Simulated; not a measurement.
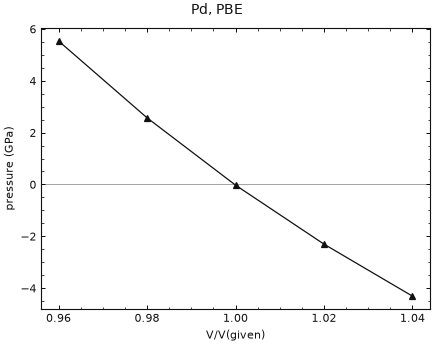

Pressure against V/V(given) for Pd, space group Pm-3m (No. 221).

V(given) is 17.84 Å³/atom.

The pressure falls from 5.538 GPa at V/V(given) 0.96 to −4.312 GPa at 1.04, and changes sign near 1.00. The volume at zero pressure from a fit of the pressures is 17.8 Å³/atom. The bulk modulus from that fit is 123 GPa.

Calculation: periodic Kohn-Sham DFT of a crystal at fixed atoms, scaled to the stated factor times the given cell; pressure positive in compression. Level: PBE.

```csv
setting,value
method,frozen-core PAW
relativity,scalar
k mesh,13×13×13
occupations,Fermi–Dirac
smearing width,0.03 eV
wave cutoff,420 eV
PAW set,soft_2
```

Cell as given: a = 2.613 Å, b = 2.613 Å, c = 2.613 Å, α = 90.00°, β = 90.00°, γ = 90.00°; 1 atom.

Time and hardware: 5 timed runs behind this took 1.6 to 4.5 s of wall time each (median 1.6 s), on one thread (processor not recorded). The program was a development build.
